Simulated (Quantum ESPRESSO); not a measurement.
# A series of single points on CuO

System: CuO (P6₃mc, 4 atoms in the cell).
Method: Kohn-Sham DFT of a periodic cell, PBE, SSSP 1.3 efficiency PBE, no spin polarisation (Quantum ESPRESSO 7.5).

The 7 runs differ only in the geometry, by an even scaling of the cell at fixed fractional positions. The structure was built on a prototype by a generator; it need not be a known phase.

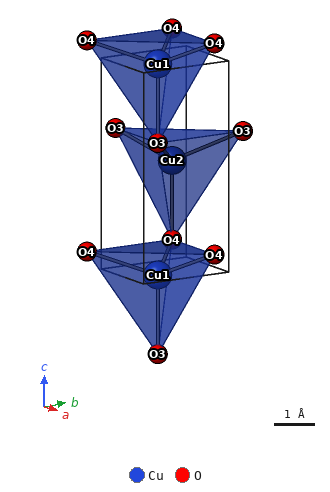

Figure 1. The structure of run 4 (polyhedral view of the cell of the calculation, seen slightly off an axis; polyhedra are completed across the faces of the cell; atoms are numbered from 1 in the order of the input).

**Input of run 4**
```
&CONTROL
  calculation = 'scf'
  prefix = 'pwscf'
  outdir = './tmp'
  pseudo_dir = './pseudo'
  tprnfor = .true.
  tstress = .true.
  disk_io = 'nowf'
/
&SYSTEM
  ibrav = 0
  nat = 4
  ntyp = 2
  ecutwfc = 55
  ecutrho = 440
  nbnd = 25
  occupations = 'smearing'
  smearing = 'fd'
  degauss = 0.00367493
/
&ELECTRONS
  conv_thr = 8d-10
  electron_maxstep = 120
  mixing_beta = 0.5
/
ATOMIC_SPECIES
Cu    63.5460 Cu.paw.z_11.ld1.psl.v1.0.0-low.upf
O     15.9990 O.pbe-n-kjpaw_psl.0.1.UPF
CELL_PARAMETERS angstrom
   3.2880244300    0.0000000000    0.0000000000
  -1.6440122100    2.8475126800    0.0000000000
   0.0000000000    0.0000000000    5.3850248600
ATOMIC_POSITIONS crystal
Cu     0.6666666667    0.3333333333    0.0000000000
Cu     0.3333333333    0.6666666667    0.5000000000
O      0.6666666667    0.3333333333    0.6252000000
O      0.3333333333    0.6666666667    0.1252000000
K_POINTS automatic
9 9 5 0 0 0
```

Command:
```bash
OMP_NUM_THREADS=1 pw.x -in pw.in > pw.out
```

Run 5 differs from it as follows:
```diff
-   3.2880244300    0.0000000000    0.0000000000
-  -1.6440122100    2.8475126800    0.0000000000
-   0.0000000000    0.0000000000    5.3850248600
+   3.3098000608    0.0000000000    0.0000000000
+  -1.6549000254    2.8663709294    0.0000000000
+   0.0000000000    0.0000000000    5.4206883156
```

**Results, with one run withheld**

```tsv
run	volume per atom (Å³)	free energy per atom, from the lowest run given (meV)	pressure (GPa)
1	11.848	0.00	−2.74
2	12.100	5.72	−5.24
3	12.352	15.13	−7.45
4	12.605	27.87	−9.40
5	12.857	?	?
6	13.109	61.66	−12.66
7	13.361	82.11	−13.99
```

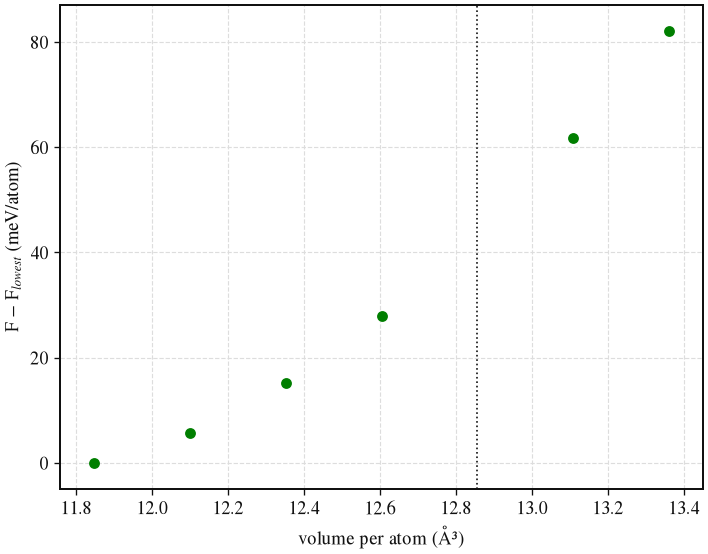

Figure 2. Free energy per atom of the runs given; the dotted line marks run 5.

Fit the runs given and predict run 5.

A cubic polynomial in V^(−2/3) (the Birch–Murnaghan form), fitted to the 6 runs given, misses them by under 0.01 meV per atom. With x = V^(−2/3) − 0.18523 Å⁻², it reads F = 24.515 − 5440.9 x + 2.7933e+05 x² + 4.2361e+05 x³ (meV per atom). At run 5 it gives 43.48 meV per atom, and the run itself gives 43.49. The slope of the fit gives a pressure −dF/dV of −10.77 GPa there, and the run prints −11.12 GPa. The two needn't agree exactly: the fit is approximate, and the printed stress carries an error of its own. The fit has no minimum inside this range.

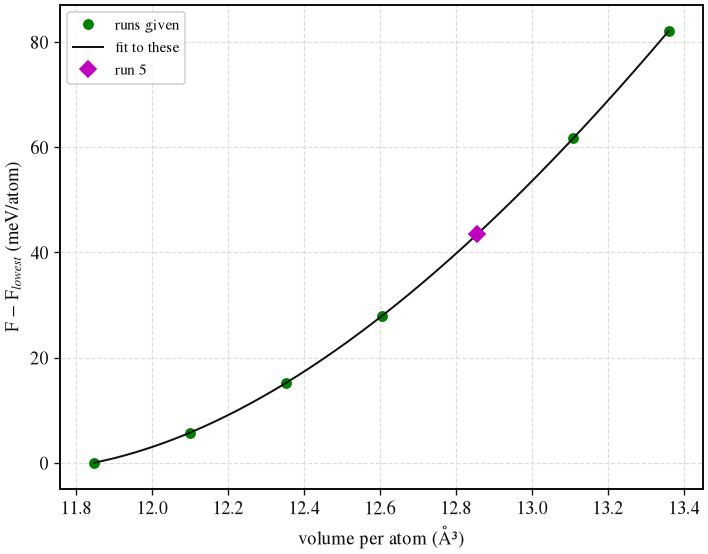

Figure 3. The fit and the withheld run.

**Some lines of the output (run 5)**
```
[...]
     total energy              =    -508.82105124 Ry
     total energy              =    -508.99131383 Ry
     total energy              =    -509.34359893 Ry
     total energy              =    -509.34677641 Ry
     total energy              =    -509.34694244 Ry
     total energy              =    -509.34698331 Ry
     total energy              =    -509.34698674 Ry
     total energy              =    -509.34698753 Ry
     total energy              =    -509.34698756 Ry
     the Fermi energy is     6.1414 ev
!    total energy              =    -509.34698757 Ry
     The total energy is F=E-TS. E is the sum of the following terms:
     Computing stress (Cartesian axis) and pressure
          total   stress  (Ry/bohr**3)                   (kbar)     P=     -111.20
```

Notes: The run has no spin polarisation, so a magnetic state may lie lower.

Run times: 6 timed runs behind this (PBE single point; inputs of 4 atoms) needed 31 to 36 s of wall time each (median 34 s), on one thread of Intel Xeon Platinum 8488C (Sapphire Rapids). The hosts were shared with other jobs, which can slow a run.
